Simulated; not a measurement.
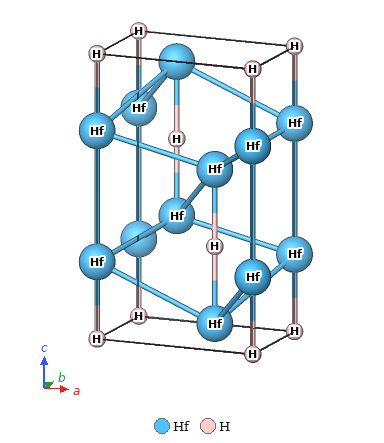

View slightly off an axis, drawn as a ball-and-stick model. One conventional unit cell is framed, with atoms on its boundary repeated. Cell: a = 4.98 Å, b = 4.98 Å, c = 6.86 Å, α = 90.00°, β = 90.00°, γ = 120.00°.

The model was built from a random cell made by a generator, so it need not be a real form of the compound. Earlier steps of the study may have refined or changed the cell and positions. It was the input of a calculation with the program.

> Explain the picture.

The stoichiometry is Hf$_{2}$H. Space group R-3m (No. 166), lattice rhombohedral (trigonal R). The cell comprises 3 formula units: 6 Hf, 3 H. The coordination, counted out to bonding distance, is Hf 8 and H 2. Some metal-metal contacts may not be counted.

Method used: DFT PBE, scalar-relativistic, plane waves, PAW. It ran with a 420 eV plane-wave basis, k-points about 0.14 Å⁻¹ apart, Gaussian smearing of 0.1 eV, no spin polarisation.

> Is the electronic structure metallic or gapped?

No gap: in this calculation bands cross the Fermi level.

> State the Bader charges by element.

Hf +0.34 e; H -0.68 e.

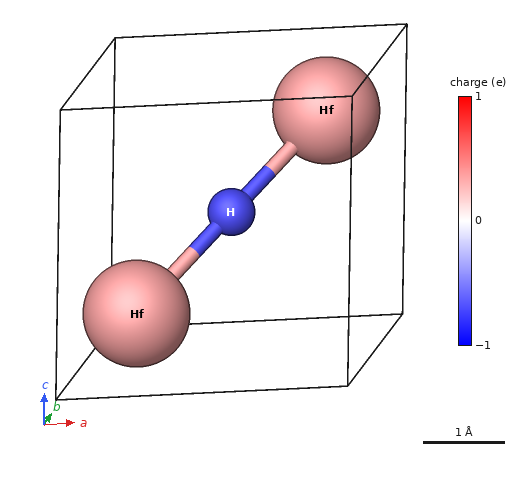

The atoms coloured by those charges. The run's cell of 3 atoms is drawn, so axes and origin can differ from the first picture.

> Can this geometry be taken as optimised?

Yes. All forces vanish to within 0.01 eV/Å. The pressure is 0.0 GPa, close to zero.

The PBE single point behind this (3 atoms in its input) took 74 s (wall time) on one thread of Arm Neoverse V1, with a peak memory of 0.58 GiB. Command: `dft run input.yaml --threads 1 --pin off --max-ram 2560MiB --backend cpu --events-out ev --progress --plain --runs-dir out`. The host was shared, so the time is rough. The program was a development build.
